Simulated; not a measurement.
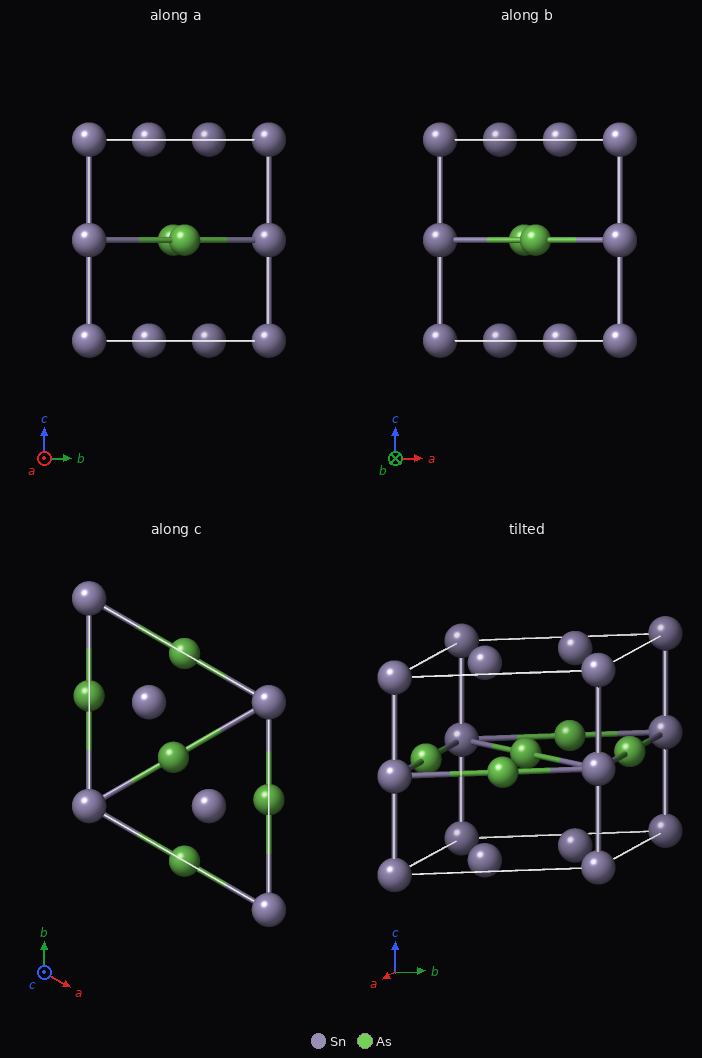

We look at a ball-and-stick model of the crystal along the a axis, along the b axis, along the c axis and slightly off an axis. The frame is the conventional unit cell; atoms at its boundary are shown with their periodic copies.

Lattice parameters: a = 5.9431 Å, b = 5.9431 Å, c = 5.7528 Å, α = 90.000°, β = 90.000°, γ = 120.000°.

Question: Give the structure in the form of a CIF in P1 with every atom of the cell, with free fractional coordinates to two decimals.

Answer:
```cif
data_structure
_symmetry_space_group_name_H-M 'P 1'
_symmetry_Int_Tables_number 1
_cell_length_a 5.9431
_cell_length_b 5.9431
_cell_length_c 5.7528
_cell_angle_alpha 90.000
_cell_angle_beta 90.000
_cell_angle_gamma 120.000
_cell_volume 175.97
loop_
_atom_site_label
_atom_site_type_symbol
_atom_site_fract_x
_atom_site_fract_y
_atom_site_fract_z
_atom_site_occupancy
Sn1 Sn 0.3333 0.6667 0.00 1
Sn2 Sn 0.6667 0.3333 0.00 1
Sn3 Sn 0.00 0.00 0.50 1
Sn4 Sn 0.00 0.00 0.00 1
As1 As 0.53 0.00 0.50 1
As2 As 0.00 0.53 0.50 1
As3 As 0.47 0.47 0.50 1
```

The model was built from a random cell made by a generator, so it need not be a real form of the compound. Cell shown after relaxation with the program, DFT PBE, scalar-relativistic, plane waves, PAW.

Time and hardware: the PBE cell relaxation behind this (7 atoms in its input) needed 3 min of wall time on one thread of Intel Xeon Platinum 8259CL (Skylake/Cascade Lake), with a peak memory of 0.66 GiB. The command was `dft run input.yaml --threads 1 --pin off --max-ram 2560MiB --backend cpu --events-out ev --progress --plain --runs-dir out`. The host was shared with other jobs. The program was a development build.
